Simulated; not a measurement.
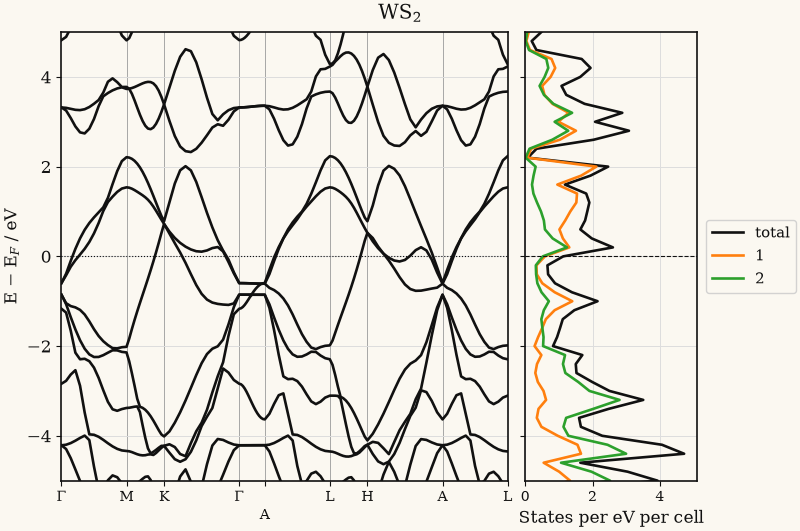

Band structure and density of states. Energies are counted from the Fermi level. The path runs straight from each named point to the next. The partial curves are projected on atomic shells.

Structure: WS₂, space group P-3m1 (No. 164), 3 atoms in the cell.

DFT, PBE, all-electron LAPW, scalar-relativistic, no spin polarisation, 11×11×6 k mesh.

Assign each number in the legend. The candidates: S, W.

Answer. 1 is W; 2 is S.

Metal, semiconductor or insulator?

Answer. A metal: 3 bands cross the Fermi level along this path.

Spin-orbit coupling is left out, which matters for W.

Run time: the run behind this (3 atoms in its input) took 82 s (wall time) on one thread of Arm Neoverse V1. The host was shared with other jobs. The program was a development build.
